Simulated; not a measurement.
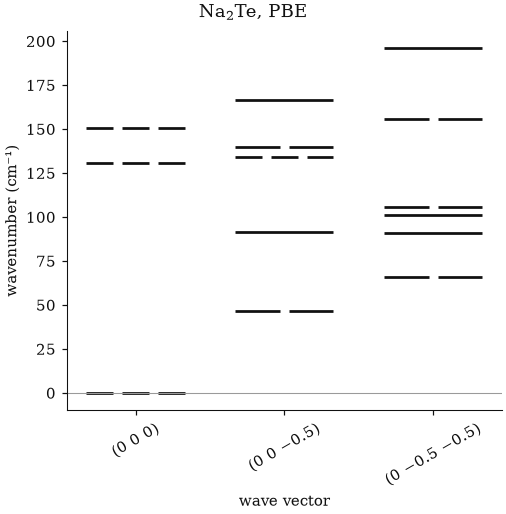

Plotted: phonon frequencies at several wave vectors (in fractions of the reciprocal vectors of the given cell) for Na₂Te, space group Fm-3m (No. 225) (cell built by us, not taken from a database). Imaginary frequencies are drawn as negative.

The given structure:
```yaml
crystal:
  lattice:
    - [0.00000, 3.66588, 3.66588]
    - [3.66588, 0.00000, 3.66588]
    - [3.66588, 3.66588, 0.00000]
  atoms:
    - { symbol: Na, position: [0.25000, 0.25000, 0.25000] }
    - { symbol: Na, position: [0.75000, 0.75000, 0.75000] }
    - { symbol: Te, position: [0.00000, 0.00000, 0.00000] }
```

Calculation: harmonic phonon frequencies at the irreducible points of a q mesh with atoms at rest in the given cell, q in fractions of the reciprocal cell vectors, no long-range term at q = 0, imaginary frequencies are negative, the first points where there are many; plane waves with PAW datasets. Level: PBE, no spin polarisation.

- wave cutoff: 420 eV
- k mesh: 6×6×6
- occupations: fixed
- pressure: 0 GPa
- phonon method: linear response
- q mesh: 2×2×2

**What do the frequencies say about stability?**

No frequency is imaginary, so the structure is stable to these displacements at the wave vectors computed.

**What is the highest frequency?**

The highest mode among the wave vectors computed lies at 195.8 cm⁻¹, at (0 −0.5 −0.5) (at the zone centre itself the field of polar modes is left out).

Note: response not fully shown to be converged on the k mesh.

Time and hardware: the PBE phonon run behind this needed 4.8 min (wall time) on one thread of Arm Neoverse N1, with a peak memory of 0.7 GiB. The command was `dft run input.yaml --threads 1 --pin off --max-ram 2560MiB --backend cpu --events-out ev --progress --plain --runs-dir out`. The host was shared, so the time is rough. The program was a development build.
